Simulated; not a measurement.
A series of calculations on H6C2O

### Relaxation

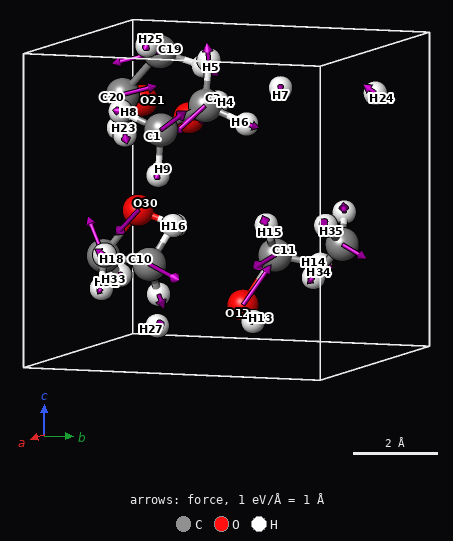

Starting geometry of an amorphous cell of composition H$_{6}$C$_{2}$O with the computed forces as purple arrows. Style: ball-and-stick. Shown: the cell of the calculation, slightly off an axis.

The cell holds 4 CH3CH2OH. The run prepares the start of a later molecular dynamics calculation, from a guessed geometry.

Computed with DFT LDA, scalar-relativistic, plane waves, PAW. Settings: plane-wave cutoff 420 eV; k-point mesh 1 × 1 × 1; occupations fermi dirac; smearing width 0.02 eV; no spin polarisation; atoms relaxed in a fixed cell; force threshold 0.3 eV/Å; at most 15 steps.

What follows when this structure is relaxed?

Answer. It isn't relaxed: the largest force vector, on a C atom, is 1.47 eV/Å. The final displacements have little in common with the starting forces (cosine between the two patterns 0.09). An H atom moves most: 1.44 Å roughly along [1 −1 1]. By element the largest moves are H 1.44 Å, O 1.00 Å, C 0.82 Å. The cell stays as it was. Some distances before and after: C–H 1.099 → 1.115 Å, H–O 0.971 → 0.987 Å, C–O 1.427 → 1.411 Å, C–C 1.512 → 1.497 Å. Bond angles that change, for instance: C–O–H 107.7° → 113.6°, H–C–H 108.5° → 105.9°, H–C–H 108.8° → 111.2°. Over 9 accepted moves (10 points after the start) the energy falls by 33.3 meV per atom. Largest force component left free by the constraints: 1.2 eV/Å at the start, 0.28 eV/Å at the end. 1 step only repeated the SCF at the same geometry. The run took 23 s on 1 thread of Arm Neoverse V2, with other jobs on the host, peak memory 0.39 GiB.

Limits of the set-up: the program's low-accuracy preset was used; the periodic images lie only 7.5 Å apart, so the values are limited by the cell's size.

### Dynamics

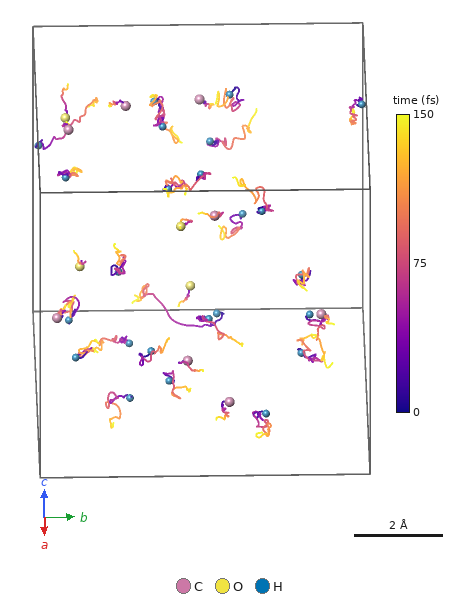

A Born-Oppenheimer molecular dynamics run of a periodic cell with 4 CH3CH2OH at 0.717 g/cm³, 150 fs long. Lines trace each atom's path, coloured by time; spheres stand at the starting positions. Seen from a free direction in the simulation cell.

The calculation used an electronic-structure code, DFT LDA, scalar-relativistic, plane waves, PAW. Set-up: plane-wave cutoff 420 eV; k-point mesh 1 × 1 × 1; Fermi-Dirac smearing 0.02 eV; low-accuracy preset; Langevin thermostat (NVT); set temperature 500 K; time step 0.5 fs; friction 0.02 per fs.

Input
```yaml
accuracy: low
crystal:
  lattice:
    - [7.529072, 0.0, 0.0]
    - [0.0, 7.529072, 0.0]
    - [0.0, 0.0, 7.529072]
  atoms:
    - { symbol: C, position: [1.0097606, 0.50470391, 0.74352142] }
    - { symbol: C, position: [0.82370982, 0.53296204, 0.80979335] }
    - { symbol: O, position: [0.70460768, 0.4326216, 0.70434455] }
    - { symbol: H, position: [0.60208302, 0.39644697, 0.77632511] }
    - { symbol: H, position: [0.81571685, 0.4914505, 0.95145784] }
    - { symbol: H, position: [0.78771729, 0.67631757, 0.80329592] }
    - { symbol: H, position: [1.10266993, 0.59381566, 0.81357609] }
    - { symbol: H, position: [1.05384679, 0.36608751, 0.76373444] }
    - { symbol: H, position: [1.01684885, 0.53624289, 0.60004208] }
    - { symbol: C, position: [-0.15411174, 0.4507659, 0.31515418] }
    - { symbol: C, position: [-0.01190289, 0.57454826, 0.25207157] }
    - { symbol: O, position: [0.10718652, 0.47489356, 0.1469445] }
    - { symbol: H, position: [0.20109608, 0.55291066, 0.10376317] }
    - { symbol: H, position: [-0.07106492, 0.68624058, 0.17521742] }
    - { symbol: H, position: [0.05818163, 0.63426072, 0.3686479] }
    - { symbol: H, position: [-0.247466, 0.51676155, 0.40670729] }
    - { symbol: H, position: [-0.22949524, 0.39627423, 0.20123742] }
    - { symbol: H, position: [-0.09180132, 0.33835399, 0.38682283] }
    - { symbol: C, position: [0.41285312, 0.272158, 0.95897397] }
    - { symbol: C, position: [0.38800513, 0.09931014, 0.86280223] }
    - { symbol: O, position: [0.21075134, 0.09336176, 0.80114688] }
    - { symbol: H, position: [0.20368795, 0.01243223, 0.70111932] }
    - { symbol: H, position: [0.48302498, 0.08840812, 0.75076982] }
    - { symbol: H, position: [0.41460412, -0.01249346, 0.95622334] }
    - { symbol: H, position: [0.54896031, 0.28230751, 1.01320977] }
    - { symbol: H, position: [0.38328179, 0.38447142, 0.86751072] }
    - { symbol: H, position: [0.31836505, 0.28507142, 1.07039724] }
    - { symbol: C, position: [0.65974996, -0.14022596, 0.36457287] }
    - { symbol: C, position: [0.64545936, 0.05914053, 0.35329791] }
    - { symbol: O, position: [0.63531373, 0.12820362, 0.5272362] }
    - { symbol: H, position: [0.69430199, 0.24445953, 0.54114645] }
    - { symbol: H, position: [0.76197316, 0.11286347, 0.28172634] }
    - { symbol: H, position: [0.5257868, 0.09737675, 0.27528088] }
    - { symbol: H, position: [0.66237227, -0.20074549, 0.23080657] }
    - { symbol: H, position: [0.78231294, -0.17814903, 0.43557749] }
    - { symbol: H, position: [0.54676445, -0.19712257, 0.43834694] }
basis:
  ecutwfc: 420.0
kpoints:
  mp_grid: { grid: [1, 1, 1] }
hamiltonian:
  xc: lda
scf:
  occupations: { method: fermi_dirac, width: 0.02 }
  lower_state_search: "off"
md:
  timestep: 0.5
  n_steps: 300
  ensemble: nvt_langevin
  temperature: 500.0
  initial_velocities: maxwell_boltzmann
  seed: 427625
  friction: 0.02
```

Launched with:
```bash
dft run input.yaml --threads 1 --pin off --max-ram 3072MiB --backend cpu --events-out ev --progress --plain --runs-dir out
```

What do the traces tell about the motion?

Answer. In the second half of the run the atoms are, in the root-mean-square, this far from where they began (common drift taken out): H 0.78 Å, O 0.42 Å, C 0.33 Å. The heavy atoms stay within a fraction of a molecule's size of their starting places, while the hydrogen atoms travel further, as molecules turn; so short a run doesn't tell a liquid from a solid.

Limits of the set-up: the program's low-accuracy preset was used; the periodic images lie only 7.5 Å apart, so the values are limited by the cell's size.

Cost: 6 min on 1 thread of Arm Neoverse V2 (shared host), peak memory 0.38 GiB.

### Energy conservation

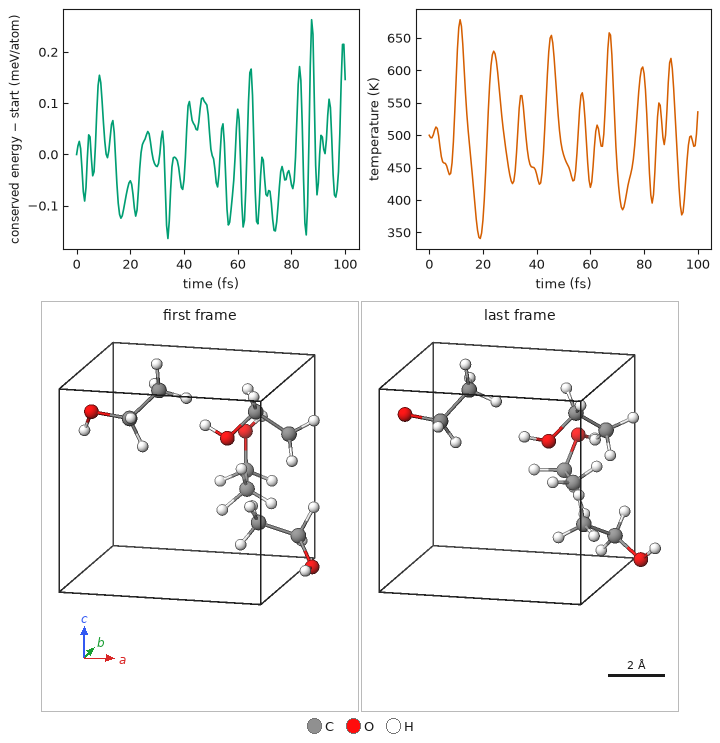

A Born-Oppenheimer molecular dynamics run of a periodic cell with 4 CH3CH2OH at 0.717 g/cm³, 100 fs long. It starts from the last geometry of an earlier run, with fresh velocities. The picture is a ball-and-stick view of the simulation cell, seen slightly off an axis.

The calculation used an electronic-structure code, DFT LDA, scalar-relativistic, plane waves, PAW. Set-up: plane-wave cutoff 420 eV; k-point mesh 1 × 1 × 1; Fermi-Dirac smearing 0.02 eV; low-accuracy preset; Nosé-Hoover thermostat (NVT); set temperature 500 K; time step 0.5 fs; thermostat time 3.0 fs.

> Is this trajectory numerically sound?

The conserved quantity stays between −0.16 and 0.26 meV per atom of its start. A straight-line fit has a slope that amounts to +0.025 meV per atom over 100 fs (under 0.1 % of the mean kinetic energy), and the ripple about it is 0.9 % of the kinetic energy's fluctuation. With a drift under 2 % and a ripple under 7 %, the integration is accurate. The thermostat's time constant is so short that it disturbs the motion. Over the second half the temperature averages 493 K (spread ±67 K). The potential energy still changes at the end, so equilibrium isn't shown. The potential energy in the second half lies on average 3.4 meV per atom above the first frame.

Limits of the set-up: the program's low-accuracy preset was used; the periodic images lie only 7.5 Å apart, so the values are limited by the cell's size.
